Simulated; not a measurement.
Here is a crystal structure:

```xyz
2
Lattice="4.0246 0.0000 0.0000 0.0000 4.0246 0.0000 0.0000 0.0000 4.0246" Properties=species:S:1:pos:R:3 pbc="T T T"
Sr    0.0000    0.0000    0.0000
Cd    2.0123    2.0123    2.0123
```

### What crystal do these data define?

The material is SrCd. Its lattice is primitive cubic, its space group Pm-3m (No. 221). The structure is of the kind named caesium chloride (CsCl, B2) type. Cell content 1 Sr, 1 Cd; Z = 1. Each Sr atom is coordinated by eight Cd in a cubic arrangement at 3.49 Å. The neighbours of Cd are eight Sr in a cubic arrangement at 3.49 Å. The bonds build a three-dimensional framework.

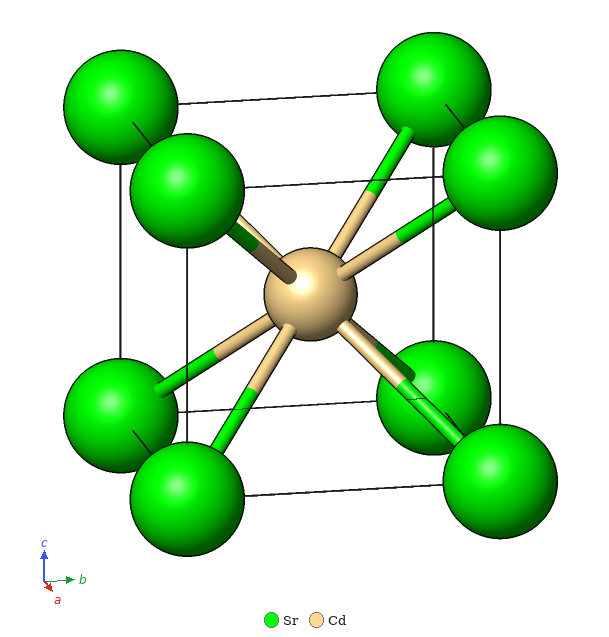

The image is a ball-and-stick drawing of a crystal, viewed slightly off an axis. The frame is the conventional unit cell; atoms at its boundary are shown with their periodic copies.

The cell started as a structure type known for this compound. The cell was then set to another volume. The program was used for an electronic-structure calculation on it.

Run time: the PBE single point behind this (2 atoms in its input) took 0.56 s (wall time) on 8 threads of Arm Neoverse V1, with a peak memory of 0.38 GiB. The host was shared with other jobs. The program was a development build.
